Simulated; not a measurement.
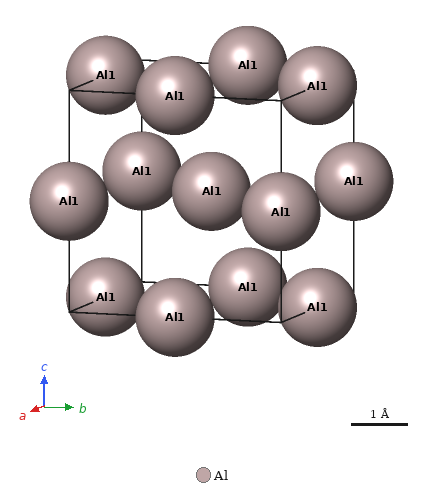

The structure (spheres-only view of the cell 4 times as large as that of the calculation, set on its symmetry axes, seen slightly off an axis; atoms are numbered from 1 in the order of the input).

## Band-structure calculation, with input and output: Al

The run: band-structure calculation of Al (Fm-3m, 1 atom in the cell). Method and program: DFT PBE, scalar-relativistic, plane waves, PAW, no spin polarisation.

The structure was made by a generator, so it may or may not be a known phase. Figures and captions count atoms from 1; the log counts them from 0 in places.

The program's output
```
Warning: 32 symmetry operations that the atoms keep within the bar at which the run's group was sought (crystal.symmetry.tolerance 1.0e-5, or twice it) were not taken beside the 16 unitary ones that the detection took (of a slab, those that keep its plane). If the more symmetric cell is meant, write the vectors of crystal.lattice to more decimals, or, with the positions in fractional coordinates, give it by lengths and angles (which lays the cell in the standard orientation, to which the deck's other Cartesian keys then refer), with the lengths that are meant to be equal typed equal, the angles likewise, and each angle that the symmetry fixes typed at its exact value (of a frozen-density pass: in the run whose state it reads). The detection then takes those 32 too, where the atoms keep them as a group. The lattice (crystal.lattice as typed, or as saved on a frozen-density pass laid at its state's geometry) misses each of them by more than the tolerance, the farthest off changing a squared length by the fraction 1.3e-5. The run does not impose them: its cell is that one, or, where this deck is also told that its lattice was moved onto its group, that cell laid onto the operations that were taken. If the cell is strained on purpose, what lies past the tolerance is rightly left out.
scf.n_extra_bands = 6 over 2 filled bands (N_el = 3.0): the run solves 8 bands
Engine: dft, aarch64-unknown-linux-gnu
Pseudopotentials: kind: paw
Pseudopotential: Al, paw, valence charge 3, recommended cutoff 420 eV (normal), Al.paw
Functional definition: PBE
  parameter kappa = 0.804
  parameter beta = 0.06672455060314922
  exchange = pbe_x(kappa = kappa, mu = beta*pi^2/3)
  correlation = pbe_c(beta = beta)
Crystal: 1 atoms, lattice volume = 16.497 Å³
Basis set: ecut = 420 eV, 331 PW (Γ), exchange–correlation on 40×40×40 points (8 copies of the dense FFT grid, shifted against one another)
Bands: 8, of which v1, the nominal top of the filled ones, is band 2 counted from 1 (1 counted from 0)
Symmetry: 16 space group operations
Space group: I4/mmm (ITA 139), of the structure as read, at distance tolerance 1.3e-5 Å
k-points: 1639 of 21952
Non-local potential: Al, projectors of the file, l = 0: 2, l = 1: 2, l = 2: 1
PAW form: soft (Blöchl's): semilocal exchange-correlation on the pseudo side does not see the compensation charge
PAW one-centre angular grid: Al, 110 points (default); XC on 64 Gauss nodes
Initial density: superposition of atomic densities (neutral atoms: chi_scale 0, normalization atom), corrected by the library's trained network
Initial wavefunctions: pseudopotential atomic-orbital guess
Functional: x = pbe(κ = 0.804, μ = 0.2195149727645171), c = pbe(β = 0.06672455060314922)
SCF iter   1: F=—  HF=-537.502901 eV  |F-HF|=—  |Δ(HF+E_count)|=         —  Δρ=4.60e-4  dr2=9.64e-6  ethr=1.77e-3  ⟨swp⟩=4.6  Hψ=100426  notcnv=0  defer=55
preconditioner: auto → none  [metal: Δε(μ)=0.024 eV  Ē_g=16.443 eV  σ=0.100 eV  W_gap=0.13  n_scr=0 (ndim 8)  ℏωp=15.8 eV  f_vac=0.000  D(μ)=0.41/eV (n_scr^D=0)]
SCF iter   2: F=—  HF=-537.502941 eV  |F-HF|=—  |Δ(HF+E_count)|=   3.97e-5  Δρ=2.39e-4  dr2=2.78e-6  ethr=3.21e-7  ⟨swp⟩=2.1  Hψ=28428  notcnv=0  defer=107
iter 3 did not close the SCF: its close was put off for the readings that it lacked (scf_convergence_deferred on its scf_iter line)
SCF iter   3: F=-537.502952 eV  HF=-537.502952 eV  |F-HF|=2.29e-8  |Δ(HF+E_count)|=   1.06e-5  Δρ=1.85e-5  dr2=6.57e-8  ethr=9.25e-8  ⟨swp⟩=2.0  Hψ=12647  notcnv=0  defer=107
iter 4 did not close the SCF: its close was put off for the readings that it lacked (scf_convergence_deferred on its scf_iter line)
SCF iter   4: F=-537.502952 eV  HF=-537.502952 eV  |F-HF|=2.69e-9  |Δ(HF+E_count)|=   1.84e-8  Δρ=6.69e-6  dr2=8.52e-9  ethr=2.19e-9  ⟨swp⟩=1.0  Hψ=10193  notcnv=0  defer=107
iter 5 did not close the SCF: its close was put off for the readings that it lacked (scf_convergence_deferred on its scf_iter line)
SCF iter   5: F=-537.502952 eV  HF=-537.502952 eV  |F-HF|=5.04e-11  |Δ(HF+E_count)|=   2.38e-9  Δρ=8.45e-7  dr2=1.42e-10  ethr=2.84e-10  ⟨swp⟩=1.0  Hψ=10193  notcnv=0  defer=107
SCF iter   6: F=-537.502952 eV  HF=-537.502952 eV  |F-HF|=2.73e-12  |Δ(HF+E_count)|=  3.54e-11  Δρ=1.98e-7  dr2=7.75e-12  ethr=4.73e-12  ⟨swp⟩=5.5  Hψ=56180  notcnv=0
SCF 1 converged in 6 iterations: F = -537.502952 eV  dr2 = 7.75e-12
  greatest PAW one-centre occupation: 0.446 electrons in one spin orbital (limit 2), on the Al atom at site 0 (counted from 0), in its partial waves of l = 0
```

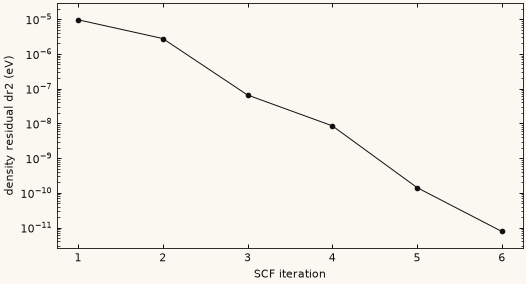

Convergence of the self-consistent field: density residual dr2 against the SCF iteration. The residual falls at every step.

```
NSCF: frozen V_eff on 86 k-points
NSCF: frozen V_eff on 2844 k-points
SCF converged after 6 iterations
Free energy (F): -537.502952 eV
Harris-Foulkes:  -537.502952 eV  (|F-HF|=2.73e-12)
Internal energy: -537.500890 eV  (E = F + TS)
E sigma→0 (E₀):  -537.501921 eV
Entropy (-TS):   -0.002062 eV (-2.062 meV/atom)
Fermi energy:    7.943756 eV
--- Per-component energies (eV) ---
  E_band       = 10.573680
  E_kinetic    = 22.767716
  E_local      = 9.902031  (includes V_loc(G=0)·N_el)
  E_nonlocal   = 10.311841
  E_hartree    = 0.103812
  E_xc         = -39.731584
  E_vxc        = -28.957012  (∫ρ·V_xc dr)
  E_paw        = -467.335288  (= ΣΔE_a)
  E_vpaw       = -3.658519  (= ΣTr[D̂ρ^β])
  E_aug_tail   = -0.000002  (compensation charges beyond the density's cutoff)
  E_ewald      = -73.519416
  E_smearing   = -0.002062  (= −TS)
  E_closure    = 0.000000  (closes the sum)
  Σ components = -537.502952   (vs F -537.502952, Δ=0.00e0)
--- Forces (eV/Å), atoms counted from 1 ---
  atom   1  Al     0.00000000     0.00000000     0.00000000
  max |Σ_I F_I| component: 7.64e-31 eV/Å
--- Stress (GPa, compression-positive) ---
       -0.034097      -0.000000      -0.000000
       -0.000000      -0.034097       0.000000
       -0.000000       0.000000      -0.033764
  P = ⅓ Tr σ = -0.0340 GPa (-0.340 kbar)
--- Band table (eV; the first three rows and the last of 1639) ---
  k-point 0: bands = ["-3.1823", "20.4687", "20.4687", "20.4688", "22.0640", "22.0641", "22.0641", "24.4488"]
  k-point 1: bands = ["-3.1361", "19.9557", "19.9557", "20.1256", "21.9494", "22.6433", "22.6434", "24.8842"]
  k-point 2: bands = ["-2.9975", "19.0981", "19.0981", "19.3627", "21.6323", "23.6970", "23.6971", "25.1601"]
  k-point 1638: bands = ["5.0271", "6.3420", "13.1697", "13.5447", "13.5447", "17.0001", "32.9345", "34.4001"]
--- Löwdin populations: 1 site ---
  site symbol       q [e]
     0     Al      2.9561
  spilling = 0.014642 (of n_electrons = 3.000000)
--- Bader charges: 1 site ---
  site symbol  charge [e]  shift [e]
     0     Al      0.0000     0.0000
  estimated error of the sums over rays = 8.9e-8 e
```

File bader_charges.tsv
```
# site	symbol	x_ang	y_ang	z_ang	partial_charge_e	electrons	volume_ang3	relative_density_drop	shared_charge_e	partial_wave_shift_e
# quadrature_error_electrons = 8.9e-8
0	Al	0.0000	0.0000	2.0205	0.00000	13.00000	16.50	-	0.00000	0.00000
```

File populations.tsv
```
# site	symbol	l	j	q
# orbitals = lowdin
# n_electrons = 3.000000
# spilling = 0.014642
0	Al	0_3S	-	0.923514
0	Al	1_3P	-	2.032559
```

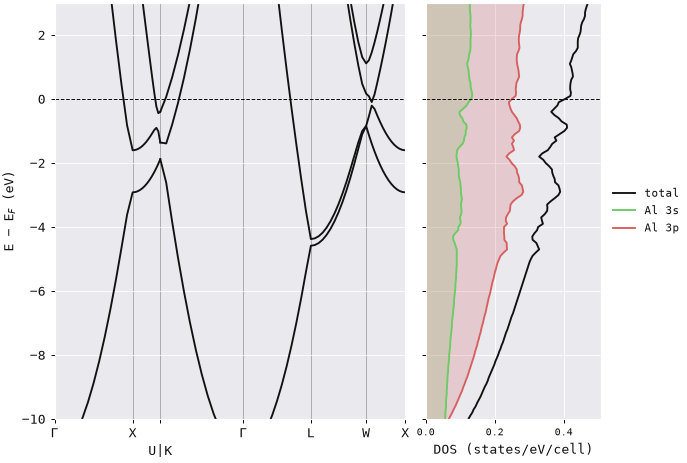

Band structure along Γ–X–U|K–Γ–L–W–X and density of states (projected on Löwdin-orthogonalised atomic shells), with energies from the Fermi level. Bands cross the Fermi level: a metal at this level of theory.

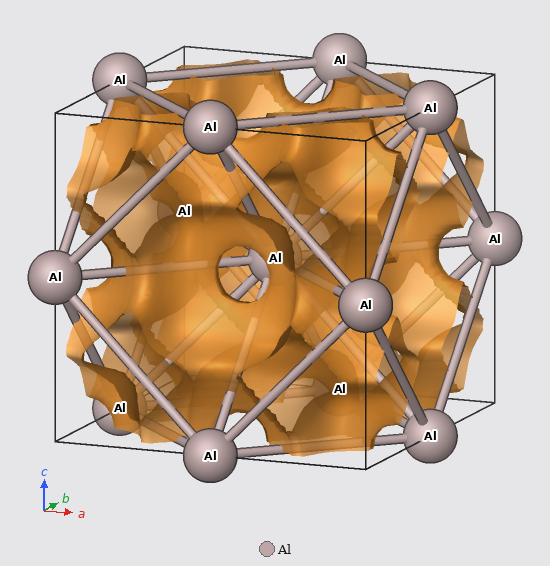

Isosurface of the electron localisation function at 0.55 (orange), seen slightly off an axis. Core shells and regions of very low density are left out. Sticks mark near contacts. The outline is the cell set on symmetry axes. Profiles from the grid: Al–Al (2.86 Å): the ELF is about 0.60 at the midpoint, as expected for metallic bonding. In a PAW calculation such maps are meaningful between the atoms, not at the nuclei.

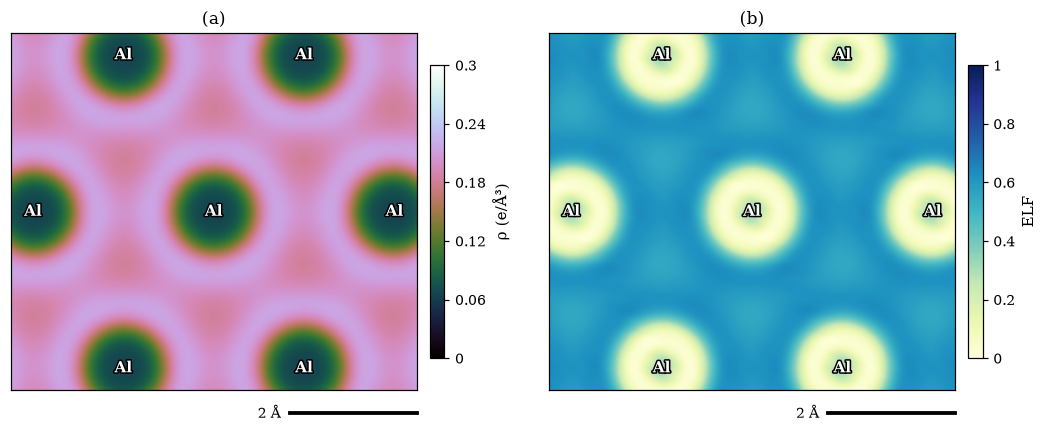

(a) valence charge density (pseudo); (b) ELF on the (111) plane of the conventional cell. The plane passes through Al nuclei. Away from the nuclei the density in this plane falls to 0.18 e/Å³ at its lowest.

This output came from the following input.

The input
```yaml
crystal:
  lattice:
    - [-1.4287113756, 1.4287113756, 2.0204897049]
    - [1.4287113756, -1.4287113756, 2.0204897049]
    - [1.4287113756, 1.4287113756, -2.0204897049]
  atoms:
    - { symbol: Al, position: [0.5, 0.5, 0.0] }
basis:
  ecutwfc: 420
kpoints:
  mp_grid: { grid: [28, 28, 28] }
  band_path:
    path:
      - [[0.0, 0.0, 0.0], [0.5000011, -0.5000011, 0.0], [0.62500055, -0.37500165, 8.2e-07]]
      - [[0.37500082, -0.37500082, 0.37500082], [0.0, 0.0, 0.0], [0.49999945, -1.65e-06, 1.65e-06], [0.5000011, -0.5000011, 0.25000055], [0.5000011, -0.5000011, 0.0]]
    npoints: 14
hamiltonian:
  xc: pbe
scf:
  occupations: { method: gaussian, width: 0.1 }
  n_extra_bands: 6
output:
  forces: true
  stress: true
  eigenvalues: true
  populations: true
  dos: { projected: true, de: 0.02, nscf_kmesh: { grid: [34, 34, 34] } }
  bader: true
  write_density: true
  write_potential: true
  elf: true
  volumetric_format: npy
```

Launch command:
```bash
dft run input.yaml --threads 1 --pin off --max-ram 2560MiB --backend cpu --events-out ev --progress --plain --runs-dir out
```

Results in brief

```csv
quantity,value
outcome,converged
space group (tolerance 0.01 Å),Fm-3m (225)
electrons treated,3
free energy,−537.5030 eV
Fermi energy,7.944 eV
gap on the k-point mesh,none (metallic)
pressure,−0.03 GPa
largest force (length of the vector),under 0.001 eV/Å
hardware,"1 thread of Arm Neoverse V1, 24 GiB of memory available, shared host"
wall time,29 s
peak memory,0.56 GiB
```

Notes

The program warns: near-symmetries of the structure were not used.
